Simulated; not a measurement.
## What a change does: single-point calculation on Si₂C

System: Si₂C (P-62m, 6 atoms in the cell).
Method of run A: DFT PBE, scalar-relativistic, plane waves, PAW, spin-polarised.

The structure was made by a generator, so it may or may not be a known phase. Text and figures count atoms from 1; the logs count them from 0 in places.

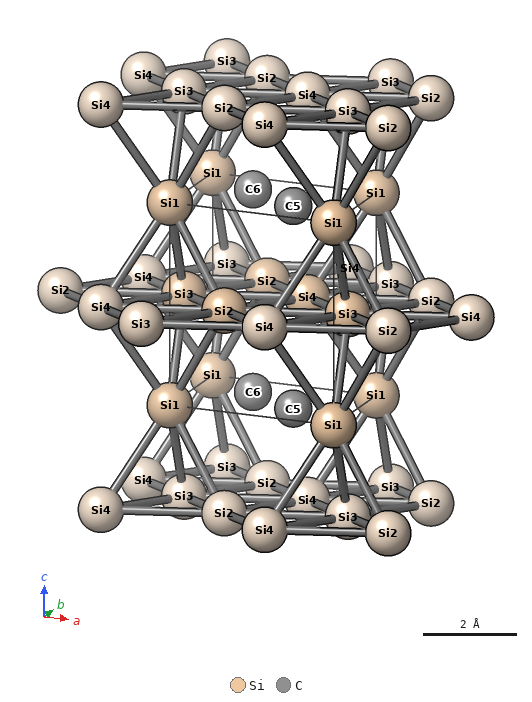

Fig. 1: The structure as given in the input (ball-and-stick view of the cell of the calculation, seen slightly off an axis; neighbours outside the cell are drawn fainter; atoms are numbered from 1 in the order of the input). An atom can appear more than once, as a periodic image.

### The input, run A
```yaml
crystal:
  lattice:
    - [4.73797089, 0.0, 0.0]
    - [-2.36898545, 4.10320316, 0.0]
    - [0.0, 0.0, 4.44488456]
  atoms:
    - { symbol: Si, position: [0.0, 0.0, 0.0] }
    - { symbol: Si, position: [0.33333333, 0.0, 0.5] }
    - { symbol: Si, position: [0.0, 0.33333333, 0.5] }
    - { symbol: Si, position: [0.66666667, 0.66666667, 0.5] }
    - { symbol: C, position: [0.66666667, 0.33333333, 0.0], spin: 1.0 }
    - { symbol: C, position: [0.33333333, 0.66666667, 0.0], spin: 1.0 }
basis:
  ecutwfc: 420
kpoints:
  mp_grid: { grid: [6, 6, 4] }
hamiltonian:
  xc: pbe
scf:
  occupations: { method: gaussian, width: 0.1 }
  lower_state_search: "off"
output:
  forces: true
  stress: true
  eigenvalues: true
  populations: true
magnetization:
  spin_polarized: true
```

Command:
```bash
dft run input.yaml --threads 1 --pin off --max-ram 2560MiB --backend cpu --events-out ev --progress --plain --runs-dir out
```

Hardware: 1 thread of Intel Xeon @ 2.50GHz (Skylake/Cascade Lake), 189 GiB of memory available, shared host.

### Output, shortened to warnings, some set-up lines, iterations and results (run A)
```
WARN: the starting moments were not kept: the SCF closed with an absolute magnetisation of 3.6e-6 μB, where they sum to 2 μB in size (2 sites). That is at most 0.1 of that sum. Measured as dr2_m measures the in/out step, that magnetisation stands 1.1e-12 eV from none, at or under the dr2_threshold of 1.0e-7 eV: it is no larger than a step whose dr2_m would equal this threshold. The system may …
Basis set: ecut = 420 eV, 1701 PW (Γ), exchange–correlation on 64×64×60 points (8 copies of the dense FFT grid, shifted against one another)
Symmetry: 12 space group operations
k-points: 21 of 144 (time reversal used)
Initial density: superposition of atomic densities (chi_scale 0.1, normalization cell, long waves kept (reshape's long-wave potential 0.03 eV rms))
[...]
SCF iter   1: F=—  HF=-3033.676277 eV  |F-HF|=—  |Δ(HF+E_count)|=         —  Δρ=1.84e-2 (↑1.84e-2 ↓1.59e-2)  dr2=4.60e-1  dr2_m=1.39e-1  M=0.858 μB ∫|m|=1.128 μB  β_m=0.30  …
SCF iter   2: F=—  HF=-3033.705114 eV  |F-HF|=—  |Δ(HF+E_count)|=   2.88e-2  Δρ=1.48e-2 (↑1.48e-2 ↓1.32e-2)  dr2=2.68e-1  dr2_m=9.92e-2  M=0.737 μB ∫|m|=1.006 μB  β_m=0.30  …
SCF iter   3: F=—  HF=-3033.688952 eV  |F-HF|=—  |Δ(HF+E_count)|=   1.62e-2  Δρ=9.81e-3 (↑8.76e-3 ↓9.81e-3)  dr2=5.07e-3  dr2_m=6.76e-2  M=0.636 μB ∫|m|=0.904 μB  β_m=0.30  …
SCF iter   4: F=—  HF=-3033.724076 eV  |F-HF|=—  |Δ(HF+E_count)|=   3.51e-2  Δρ=7.97e-3 (↑7.97e-3 ↓7.82e-3)  dr2=9.55e-4  dr2_m=4.92e-2  M=0.563 μB ∫|m|=0.809 μB  β_m=0.30  …
SCF iter   5: F=—  HF=-3033.748768 eV  |F-HF|=—  |Δ(HF+E_count)|=   2.47e-2  Δρ=6.74e-3 (↑6.74e-3 ↓6.51e-3)  dr2=5.54e-4  dr2_m=3.47e-2  M=0.517 μB ∫|m|=0.730 μB  β_m=0.30  …
[... 8 lines ...]
SCF iter  14: F=—  HF=-3033.816699 eV  |F-HF|=—  |Δ(HF+E_count)|=   2.16e-6  Δρ=1.66e-5 (↑1.66e-5 ↓1.58e-5)  dr2=2.39e-8  dr2_m=2.04e-7  M=0.002 μB ∫|m|=0.003 μB  β_m=0.93  …
SCF iter  15: F=-3033.816700 eV  HF=-3033.816700 eV  |F-HF|=2.91e-9  |Δ(HF+E_count)|=   6.09e-7  Δρ=2.44e-6 (↑2.44e-6 ↓1.99e-6)  dr2=8.87e-9  dr2_m=2.92e-9  M=-0.000 μB …
SCF iter  16: F=-3033.816700 eV  HF=-3033.816700 eV  |F-HF|=1.56e-10  |Δ(HF+E_count)|=   5.46e-9  Δρ=5.48e-7 (↑5.48e-7 ↓4.96e-7)  dr2=1.50e-10  dr2_m=1.94e-10  M=0.000 μB …
SCF iter  17: F=-3033.816700 eV  HF=-3033.816700 eV  |F-HF|=4.55e-12  |Δ(HF+E_count)|=  4.37e-10  Δρ=7.43e-8 (↑7.43e-8 ↓5.87e-8)  dr2=2.46e-12  dr2_m=3.23e-12  M=0.000 μB …
SCF 1 converged in 17 iterations: F = -3033.816700 eV  dr2 = 2.46e-12
SCF converged after 17 iterations
Magnetization: 0.0000 μB (12.0000 up, 12.0000 down)
Absolute magnetization: 0.0000 μB (∫|ρ↑−ρ↓|, with the PAW one-centre terms)
Spin contamination: 0.0000 ħ² per cell (⟨S²⟩ above its minimum at these occupations)
Per-site moments (μB) at R_I (Å): [(-4.4913779807735864e-7, 1.1246593516950263), (2.434416367740422e-8, 1.1246593516950263), (2.4344163698499667e-8, 1.1246593516950263), (2.4344163705398853e-8, 1.1246593516950263), (3.475893041400967e-7, 1.1246593573555994), (3.4758930413406125e-7, …
Free energy (F): -3033.816700 eV
Harris-Foulkes:  -3033.816700 eV  (|F-HF|=4.55e-12)
Internal energy: -3033.799899 eV  (E = F + TS)
E sigma→0 (E₀):  -3033.808299 eV
Entropy (-TS):   -0.016801 eV (-2.800 meV/atom)
Fermi energy:    8.010913 eV
--- Per-component energies (eV) ---
  E_band       = 64.266896
  E_kinetic    = 301.014557
  E_local      = -157.059908  (includes V_loc(G=0)·N_el)
  E_nonlocal   = 156.128731
  E_hartree    = 36.710814
  E_xc         = -308.186351
  E_vxc        = -294.379148  (∫ρ·V_xc dr)
  E_paw        = -2241.921312  (= ΣΔE_a)
  E_vpaw       = -14.858992  (= ΣTr[D̂ρ^β])
  E_aug_tail   = 0.000031  (compensation charges beyond the density's cutoff)
  E_ewald      = -820.486461
  E_smearing   = -0.016801  (= −TS)
  E_closure    = 0.000000  (closes the sum)
  Σ components = -3033.816700   (vs F -3033.816700, Δ=0.00e0)
--- Forces (eV/Å), atoms counted from 1 ---
  atom   1  Si     0.00000000    -0.00000000     0.00000000
  atom   2  Si     0.51098654     0.00000000     0.00000000
  atom   3  Si    -0.25549327     0.44252733     0.00000000
  atom   4  Si    -0.25549327    -0.44252733     0.00000000
  atom   5  C      0.00000000     0.00000000     0.00000000
  atom   6  C     -0.00000000     0.00000000     0.00000000
  max |Σ_I F_I| component: 1.85e-16 eV/Å
--- Stress (GPa, compression-positive) ---
      -15.445465       0.000000       0.000000
        0.000000     -15.445465       0.000000
        0.000000       0.000000     -18.547043
  P = ⅓ Tr σ = -16.4793 GPa (-164.793 kbar)
--- Löwdin populations: 6 sites ---
  site symbol       q [e]    m [muB]
     0     Si      3.6970    -0.0000
     1     Si      3.6877     0.0000
     2     Si      3.6877     0.0000
     3     Si      3.6877     0.0000
     4      C      4.4346     0.0000
     5      C      4.4346     0.0000
  spilling = 0.015443 (of n_electrons = 24.000000)
```

The input of run B differs as follows (lines with − go, lines with + come):
```diff
-    - [4.73797089, 0.0, 0.0]
-    - [-2.36898545, 4.10320316, 0.0]
-    - [0.0, 0.0, 4.44488456]
+    - [4.4705161191, 0.0, 0.0]
+    - [-2.2352580595, 3.8715805271, 0.0]
+    - [0.0, 0.0, 3.9510994696]
-    - { symbol: Si, position: [0.33333333, 0.0, 0.5] }
-    - { symbol: Si, position: [0.0, 0.33333333, 0.5] }
-    - { symbol: Si, position: [0.66666667, 0.66666667, 0.5] }
-    - { symbol: C, position: [0.66666667, 0.33333333, 0.0], spin: 1.0 }
-    - { symbol: C, position: [0.33333333, 0.66666667, 0.0], spin: 1.0 }
+    - { symbol: Si, position: [0.3567325477, 0.0, 0.5] }
+    - { symbol: Si, position: [0.0, 0.3567325477, 0.5] }
+    - { symbol: Si, position: [0.6432674523, 0.6432674523, 0.5] }
+    - { symbol: C, position: [0.6666666667, 0.3333333333, 0.0], spin: 1.0 }
+    - { symbol: C, position: [0.3333333333, 0.6666666667, 0.0], spin: 1.0 }
```

What does this change do to the results?

With the same functional and potentials, run B lies 224.0 meV per atom lower. The pressure goes from −16.48 to −0.13 GPa. The largest force goes from 0.511 to 0.001 eV/Å. The volume per atom goes from 14.40 to 11.40 Å³. The SCF takes 16 iterations against 17. The plane waves at Γ go from 1701 to 1339.

### Output, shortened to warnings, some set-up lines, iterations and results (run B)
```
WARN: the starting moments were not kept: the SCF closed with an absolute magnetisation of 6.6e-6 μB, where they sum to 2 μB in size (2 sites). That is at most 0.1 of that sum. Measured as dr2_m measures the in/out step, that magnetisation stands 8.0e-12 eV from none, at or under the dr2_threshold of 1.0e-7 eV: it is no larger than a step whose dr2_m would equal this threshold. The system may …
Basis set: ecut = 420 eV, 1339 PW (Γ), exchange–correlation on 60×60×54 points (8 copies of the dense FFT grid, shifted against one another)
Symmetry: 12 space group operations
k-points: 21 of 144 (time reversal used)
Initial density: superposition of atomic densities (chi_scale 0.1, normalization cell, long waves kept (reshape's long-wave potential 0.02 eV rms))
[...]
SCF iter   1: F=—  HF=-3034.985137 eV  |F-HF|=—  |Δ(HF+E_count)|=         —  Δρ=2.41e-2 (↑2.02e-2 ↓2.41e-2)  dr2=5.86e-1  dr2_m=1.72e-1  M=0.816 μB ∫|m|=0.928 μB  β_m=0.30  …
SCF iter   2: F=—  HF=-3035.017088 eV  |F-HF|=—  |Δ(HF+E_count)|=   3.20e-2  Δρ=1.92e-2 (↑1.76e-2 ↓1.92e-2)  dr2=3.26e-1  dr2_m=1.34e-1  M=0.635 μB ∫|m|=0.771 μB  β_m=0.30  …
SCF iter   3: F=—  HF=-3035.000532 eV  |F-HF|=—  |Δ(HF+E_count)|=   1.66e-2  Δρ=1.44e-2 (↑1.44e-2 ↓1.18e-2)  dr2=2.01e-2  dr2_m=1.05e-1  M=0.488 μB ∫|m|=0.627 μB  β_m=0.30  …
SCF iter   4: F=—  HF=-3035.046187 eV  |F-HF|=—  |Δ(HF+E_count)|=   4.57e-2  Δρ=1.08e-2 (↑1.08e-2 ↓1.04e-2)  dr2=6.04e-4  dr2_m=7.05e-2  M=0.419 μB ∫|m|=0.539 μB  β_m=0.30  …
SCF iter   5: F=—  HF=-3035.079523 eV  |F-HF|=—  |Δ(HF+E_count)|=   3.33e-2  Δρ=8.94e-3 (↑8.94e-3 ↓8.81e-3)  dr2=1.92e-4  dr2_m=4.94e-2  M=0.355 μB ∫|m|=0.461 μB  β_m=0.30  …
[... 7 lines ...]
SCF iter  13: F=—  HF=-3035.160447 eV  |F-HF|=—  |Δ(HF+E_count)|=   1.11e-5  Δρ=3.66e-5 (↑2.52e-5 ↓3.66e-5)  dr2=2.69e-7  dr2_m=5.55e-7  M=0.001 μB ∫|m|=0.002 μB  β_m=0.92  …
SCF iter  14: F=-3035.160448 eV  HF=-3035.160448 eV  |F-HF|=1.37e-8  |Δ(HF+E_count)|=   9.84e-7  Δρ=1.08e-5 (↑1.08e-5 ↓7.74e-6)  dr2=7.32e-8  dr2_m=4.12e-8  M=0.000 μB …
SCF iter  15: F=-3035.160448 eV  HF=-3035.160448 eV  |F-HF|=9.57e-10  |Δ(HF+E_count)|=   4.79e-8  Δρ=9.27e-7 (↑9.27e-7 ↓5.82e-7)  dr2=1.48e-9  dr2_m=1.62e-10  M=0.000 μB …
SCF iter  16: F=-3035.160448 eV  HF=-3035.160448 eV  |F-HF|=5.78e-11  |Δ(HF+E_count)|=  1.16e-10  Δρ=3.10e-7 (↑3.10e-7 ↓1.67e-7)  dr2=1.05e-10  dr2_m=2.35e-11  M=0.000 μB …
SCF 1 converged in 16 iterations: F = -3035.160448 eV  dr2 = 1.05e-10
SCF converged after 16 iterations
Magnetization: 0.0000 μB (12.0000 up, 12.0000 down)
Absolute magnetization: 0.0000 μB (∫|ρ↑−ρ↓|, with the PAW one-centre terms)
Spin contamination: 0.0000 ħ² per cell (⟨S²⟩ above its minimum at these occupations)
Per-site moments (μB) at R_I (Å): [(2.6947907542538194e-7, 1.047304563869955), (-8.832178538844988e-8, 1.0086000560038397), (-8.832178537527206e-8, 1.0086000560038397), (-8.832178539919874e-8, 1.0086000560038397), (2.2490645408614324e-6, 1.0086000560038397), (2.2490645408442355e-6, …
Free energy (F): -3035.160448 eV
Harris-Foulkes:  -3035.160448 eV  (|F-HF|=5.78e-11)
Internal energy: -3035.152576 eV  (E = F + TS)
E sigma→0 (E₀):  -3035.156512 eV
Entropy (-TS):   -0.007872 eV (-1.312 meV/atom)
Fermi energy:    11.157208 eV
--- Per-component energies (eV) ---
  E_band       = 120.890211
  E_kinetic    = 328.790680
  E_local      = -106.619460  (includes V_loc(G=0)·N_el)
  E_nonlocal   = 156.530964
  E_hartree    = 33.799085
  E_xc         = -318.618700
  E_vxc        = -308.471154  (∫ρ·V_xc dr)
  E_paw        = -2243.950227  (= ΣΔE_a)
  E_vpaw       = -16.939081  (= ΣTr[D̂ρ^β])
  E_aug_tail   = 0.000032  (compensation charges beyond the density's cutoff)
  E_ewald      = -885.084950
  E_smearing   = -0.007872  (= −TS)
  E_closure    = -0.000000  (closes the sum)
  Σ components = -3035.160448   (vs F -3035.160448, Δ=0.00e0)
--- Forces (eV/Å), atoms counted from 1 ---
  atom   1  Si     0.00000000    -0.00000000     0.00000000
  atom   2  Si     0.00145176    -0.00000000     0.00000000
  atom   3  Si    -0.00072588     0.00125726     0.00000000
  atom   4  Si    -0.00072588    -0.00125726     0.00000000
  atom   5  C     -0.00000000     0.00000000     0.00000000
  atom   6  C     -0.00000000    -0.00000000     0.00000000
  max |Σ_I F_I| component: 3.05e-16 eV/Å
--- Stress (GPa, compression-positive) ---
       -0.156630      -0.000000       0.000000
        0.000000      -0.156630       0.000000
        0.000000       0.000000      -0.089244
  P = ⅓ Tr σ = -0.1342 GPa (-1.342 kbar)
--- Löwdin populations: 6 sites ---
  site symbol       q [e]    m [muB]
     0     Si      3.6738     0.0000
     1     Si      3.5795    -0.0000
     2     Si      3.5795    -0.0000
     3     Si      3.5795    -0.0000
     4      C      4.5432     0.0000
     5      C      4.5432     0.0000
  spilling = 0.020884 (of n_electrons = 24.000000)
```

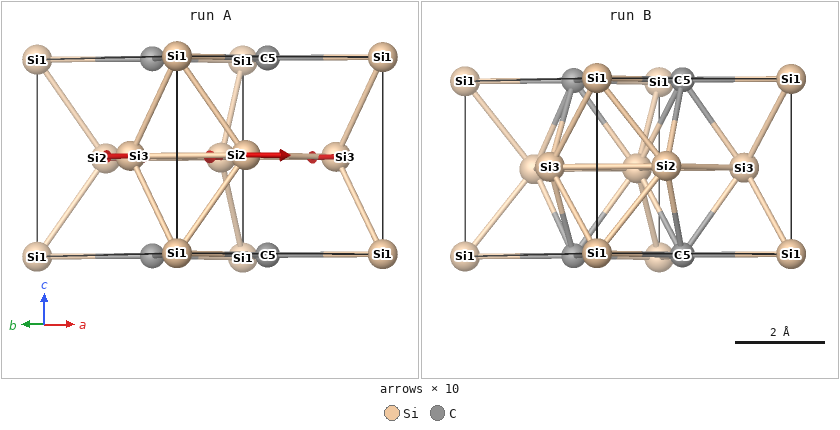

Fig. 2: The two input geometries at one scale (ball-and-stick view of the cell of the calculation, seen at an oblique angle). The red arrows on the first give the shifts of the atoms relative to the cell, magnified 10 times. The largest moves relative to the cell, 0.10 Å, are those of Si atoms. C stays in place. The drawn cell changes as follows: a = b 4.738 → 4.471 Å (−5.6 %), c 4.445 → 3.951 Å (−11.1 %); the volume changes by −20.9 %. Among the contacts that change: C–Si 2.726 → 2.445 Å, Si–Si 2.735 → 2.495 Å, Si–Si 2.726 → 2.539 Å, C–Si 2.735 → 2.581 Å.

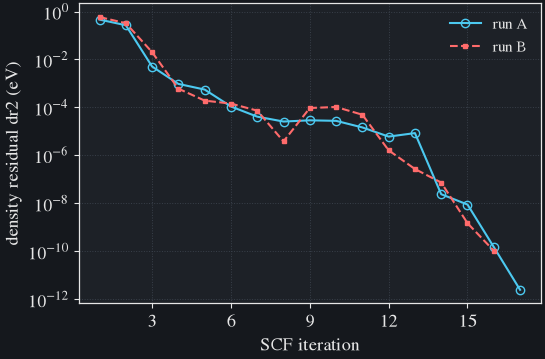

Fig. 3: Convergence of the two runs: density residual dr2 against the SCF iteration. Run A takes 17 iterations in all, and run B takes 16.

### The two runs side by side

| quantity | run A | run B |
| --- | --- | --- |
| outcome | converged | converged |
| free energy per atom (eV) | −505.6361 | −505.8601 |
| energy per atom, smearing taken to zero (eV) | −505.6347 | −505.8594 |
| gap on the mesh (eV) | 0.00 | 0.00 |
| net moment of the cell (μB) | 0.00 | 0.00 |
| absolute moment of the cell (μB) | 0.00 | 0.00 |
| pressure (GPa) | −16.48 | −0.13 |
| volume per atom (Å³) | 14.40 | 11.40 |
| largest force (eV/Å) | 0.511 | 0.001 |
| SCF iterations | 17 | 16 |
| irreducible k-points | 21 | 21 |
| plane waves at Γ | 1701 | 1339 |
| wall time (shared host) | 27 s | 22 s |

For both runs: Warnings: starting moments were lost or changed. For run A: The cell is under a tension of 16.5 GPa at this level, so it is not at its volume of zero pressure.
